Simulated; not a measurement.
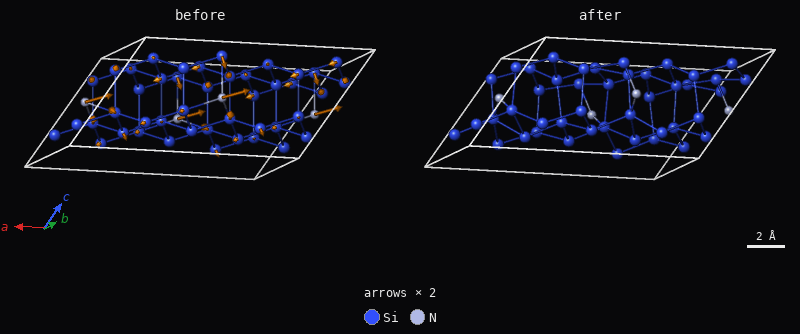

The structure of a defect cell of composition Si$_{16}$N before (left) and after (right) a relaxation, at one scale. The orange arrows give the displacements, magnified 2 times.

The picture is a ball-and-stick view of the conventional cell (2 times the calculation's cell) (origin shifted), seen from a free direction. Lengths and directions refer to the drawn axes.

It is an interstitial N in diamond Si. The run prepares the start of a later molecular dynamics calculation, from a guessed geometry.

Theory: DFT LDA, scalar-relativistic, plane waves, PAW. Settings: plane-wave cutoff 420 eV; k-point mesh 2 × 2 × 2; occupations fermi dirac; smearing width 0.02 eV; collinear spin; atoms relaxed in a fixed cell; force threshold 0.08 eV/Å; at most 25 steps.

Question: Describe what moved and what it gained.

Answer: The N atom moves most: 0.86 Å along [−1 0 1]. By element the largest moves are N 0.86 Å, Si 0.39 Å. The cell stays as it was. Near-neighbour distances that change, for instance: N–Si 2.382 → 3.389 Å, N–Si 2.363 → 1.836 Å, N–Si 2.315 → 1.836 Å, Si–Si 2.351 → 2.675 Å. Bond angles that change, for instance: Si–Si–Si 109.5° → 84.4°, Si–Si–Si 109.5° → 128.8°, Si–Si–Si 109.5° → 95.4°. After 10 accepted moves (11 points after the start) the energy has fallen by 1.790 eV per cell of the calculation. Largest force component: 0.64 eV/Å at the start, 0.014 eV/Å at the end. The line search rejected the trial step at point 4 of the run, counted from 0. The program noted that the starting moments weren't kept. The run may lie on a higher electronic state than the lowest, so the end point isn't shown to be the ground-state structure.

Limits of the set-up: the k-point mesh may be coarse for a cell with partly filled bands; the periodic images lie only 7.7 Å apart, so the values are limited by the cell's size.

Cost: the LDA relaxation behind this (17 atoms in its input) needed 3.8 min (wall time) on one thread of Arm Neoverse V1, with a peak memory of 0.64 GiB. Command: `dft run input.yaml --threads 1 --pin off --max-ram 3072MiB --backend cpu --events-out ev --progress --plain --runs-dir out`. The host was shared, and the program was a development build.
